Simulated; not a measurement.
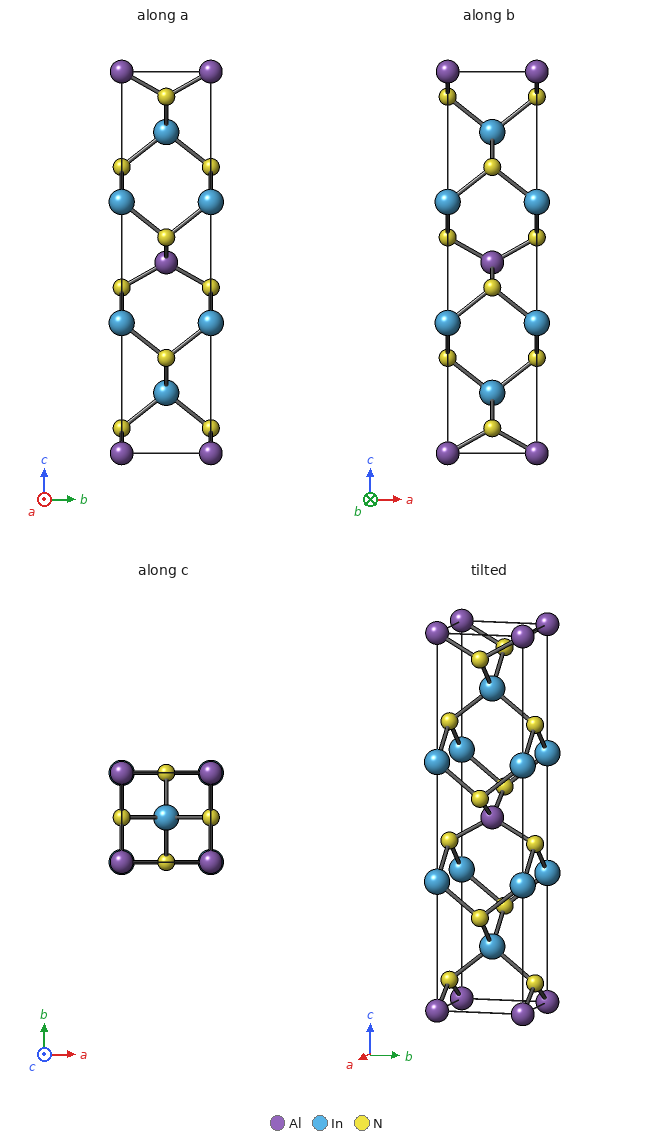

Structure drawing (ball-and-stick), viewed along the a axis, along the b axis, along the c axis and slightly off an axis. One conventional unit cell is framed, with atoms on its boundary repeated.

Lattice parameters: a = 3.4017 Å, b = 3.4017 Å, c = 14.5660 Å, α = 90.000°, β = 90.000°, γ = 90.000°.

Question: From the views, write a CIF in P1 with every atom of the cell, with free fractional coordinates to two decimals.

Answer:
```cif
data_structure
_symmetry_space_group_name_H-M 'P 1'
_symmetry_Int_Tables_number 1
_cell_length_a 3.4017
_cell_length_b 3.4017
_cell_length_c 14.5660
_cell_angle_alpha 90.000
_cell_angle_beta 90.000
_cell_angle_gamma 90.000
_cell_volume 168.55
loop_
_atom_site_label
_atom_site_type_symbol
_atom_site_fract_x
_atom_site_fract_y
_atom_site_fract_z
_atom_site_occupancy
Al1 Al 0.00 0.00 0.00 1
In1 In 0.50 0.50 0.16 1
In2 In 0.00 0.00 0.34 1
N1 N 0.50 0.00 0.43 1
N2 N 0.50 0.00 0.07 1
N3 N 0.00 0.50 0.25 1
Al2 Al 0.50 0.50 0.50 1
In3 In 0.00 0.00 0.66 1
In4 In 0.50 0.50 0.84 1
N4 N 0.00 0.50 0.93 1
N5 N 0.00 0.50 0.57 1
N6 N 0.50 0.00 0.75 1
```

Provenance: a structure type filled with these elements by a generator (whether the compound takes this form wasn't checked). Relaxation method: unnamed code, DFT PBE, scalar-relativistic, plane waves, PAW.

The PBE cell relaxation behind this (6 atoms in its input) took 6.6 min of wall time on one thread of Intel Xeon at 2.5 GHz (Skylake/Cascade Lake), with a peak memory of 0.75 GiB. Command: `dft run input.yaml --threads 1 --pin off --max-ram 2560MiB --backend cpu --events-out ev --progress --plain --runs-dir out`. The host was shared, and the program was a development build.
